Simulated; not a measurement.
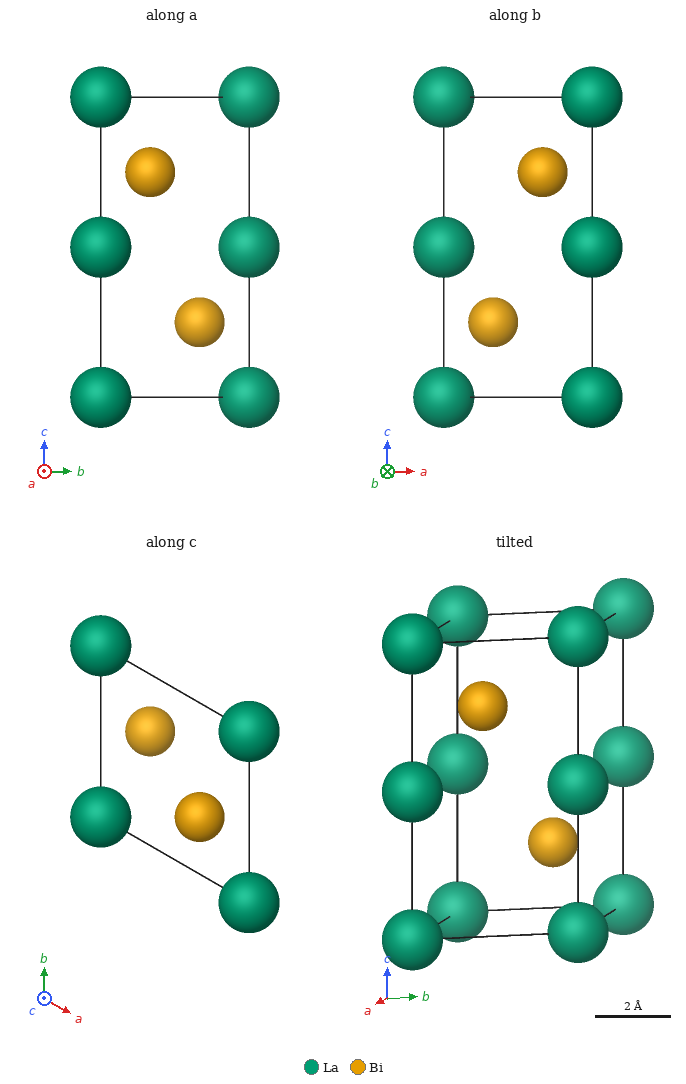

The image is a spheres-only drawing of a crystal, viewed along the a axis, along the b axis, along the c axis and slightly off an axis. The edges of the conventional unit cell are marked.

Lattice parameters: a = 4.6261 Å, b = 4.6261 Å, c = 8.1091 Å, α = 90.000°, β = 90.000°, γ = 120.000°.

Question: Give the structure in the form of a CIF with its space group and independent sites.

Answer:
```cif
data_structure
_symmetry_space_group_name_H-M 'P 63/m m c'
_symmetry_Int_Tables_number 194
_cell_length_a 4.6261
_cell_length_b 4.6261
_cell_length_c 8.1091
_cell_angle_alpha 90.000
_cell_angle_beta 90.000
_cell_angle_gamma 120.000
_cell_volume 150.29
loop_
_atom_site_label
_atom_site_type_symbol
_atom_site_symmetry_multiplicity
_atom_site_Wyckoff_symbol
_atom_site_fract_x
_atom_site_fract_y
_atom_site_fract_z
_atom_site_occupancy
La1 La 2 a 0.0000 0.0000 0.0000 1
Bi1 Bi 2 c 0.3333 0.6667 0.2500 1
```

The cell started as a structure type filled with these elements by a generator (whether the compound takes this form wasn't checked). Earlier steps of the study may have refined or changed the cell and positions. An electronic-structure calculation with the program was run on it.

Cost: the r2SCAN+rVV10 single point behind this (4 atoms in its input) took 28 s of wall time on 2 threads of Arm Neoverse V1, with a peak memory of 1.1 GiB. The command was `dft run input.yaml --threads 2 --pin off --max-ram 2211MiB --backend cpu --events-out ev --progress --plain --runs-dir out`. The host was shared, and the program was a development build.
